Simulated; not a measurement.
This input was run:

```
crystal:
  lattice:
    - [4.1507356283, 0.0, 0.0]
    - [0.0, 4.1507356283, 0.0]
    - [0.0, 0.0, 3.1501826891]
  atoms:
    - { symbol: Zn, position: [0.5, 0.5, 0.5] }
    - { symbol: Sn, position: [0.0, 0.0, 0.0] }
    - { symbol: "N", position: [0.0, 0.5, 0.0] }
    - { symbol: "N", position: [0.5, 0.0, 0.0] }
basis:
  ecutwfc: 420
kpoints:
  mp_grid: { grid: [12, 12, 14] }
  band_path:
    path:
      - [[0.0, 0.0, 0.0], [0.0, 0.5, 0.0], [0.5, 0.5, 0.0], [0.0, 0.0, 0.0], [0.0, 0.0, 0.5], [0.0, 0.5, 0.5], [0.5, 0.5, 0.5], [0.0, 0.0, 0.5]]
      - [[0.0, 0.5, 0.0], [0.0, 0.5, 0.5]]
      - [[0.5, 0.5, 0.0], [0.5, 0.5, 0.5]]
    npoints: 14
hamiltonian:
  xc: pbe
scf:
  occupations: { method: gaussian, width: 0.1 }
  n_extra_bands: 10
output:
  forces: true
  stress: true
  eigenvalues: true
  populations: true
  dos: { projected: true, de: 0.02, nscf_kmesh: { grid: [15, 15, 17] } }
  bader: true
  write_density: true
  write_potential: true
  elf: true
  volumetric_format: npy
```

Run as:
```bash
dft run input.yaml --threads 1 --pin off --max-ram 2560MiB --backend cpu --events-out ev --progress --plain --runs-dir out
```

What Bader charges does it give?

The Bader charges are Sn +1.69 e, Zn +0.99 e and N −1.34 e. Summed over the cell, Sn gives up most (1.7 e) and N takes most (2.7 e). Sn has the largest basins, 14.5 Å³ on average, and Zn the smallest, 12.5 Å³.

The structure is an invented one, so it need not be a known or stable phase.

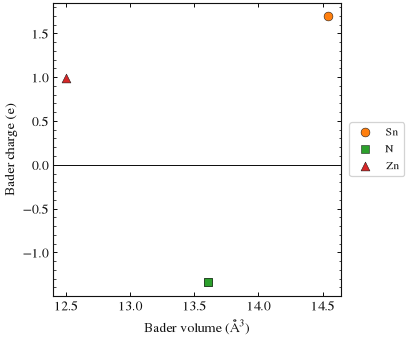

Bader charges of the atoms (positive: electrons lost), against the volumes of their basins.

Cost: the PBE single point behind this (4 atoms in its input) took 91 s of wall time on one thread of Intel Xeon at 2.7 GHz, with a peak memory of 0.62 GiB. The host was shared, so the time is rough. The program was a development build.
